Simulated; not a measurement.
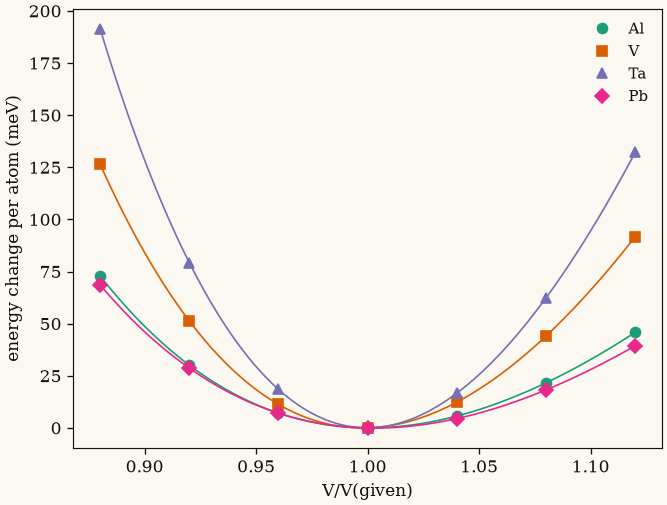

The figure shows the energy change per atom against V/V(given), with one curve for each element, for Al, Pb, Ta and V (all in space group Fm-3m (No. 225)).

How it was computed, with an electronic-structure code: plane-wave DFT, scalar-relativistic PAW made under PBE with cores redone for the functional, no dispersion; the given relaxed cell is scaled uniformly, energy at zero smearing counts from the unscaled cell, pressure at the given Fermi-Dirac smearing is positive in compression. Level: RPBE, no spin polarisation.

wave cutoff 420 eV; smearing width 0.1 eV.

Settings that differ: Al: k mesh 22×22×22; V: k mesh 23×23×23; Ta: k mesh 14×14×14; Pb: k mesh 17×17×17; V(given) differs: Al 16.79 Å³/atom, V 14.26 Å³/atom, Ta 19.16 Å³/atom, Pb 33.19 Å³/atom.

Give the values behind the plot as a table.

Al:
```csv
V/V(given),energy change per atom (meV)
0.88,72.88
0.92,30.10
0.96,7.11
1.00,0.00
1.04,5.69
1.08,21.66
1.12,45.84
```

V:
```csv
V/V(given),energy change per atom (meV)
0.88,126
0.92,51
0.96,11
1.00,0
1.04,12
1.08,44
1.12,92
```

Ta:
```csv
V/V(given),energy change per atom (meV)
0.88,192
0.92,79
0.96,18
1.00,0
1.04,17
1.08,62
1.12,132
```

Pb:
```csv
V/V(given),energy change per atom (meV)
0.88,68.61
0.92,28.66
0.96,7.09
1.00,0.00
1.04,4.47
1.08,18.22
1.12,39.41
```

Time and hardware: 28 timed runs behind this (RPBE equation of state) took 0.73 to 2.6 s of wall time each (median 1.3 s), on 2 to 4 threads (processor not recorded). The program was a development build.
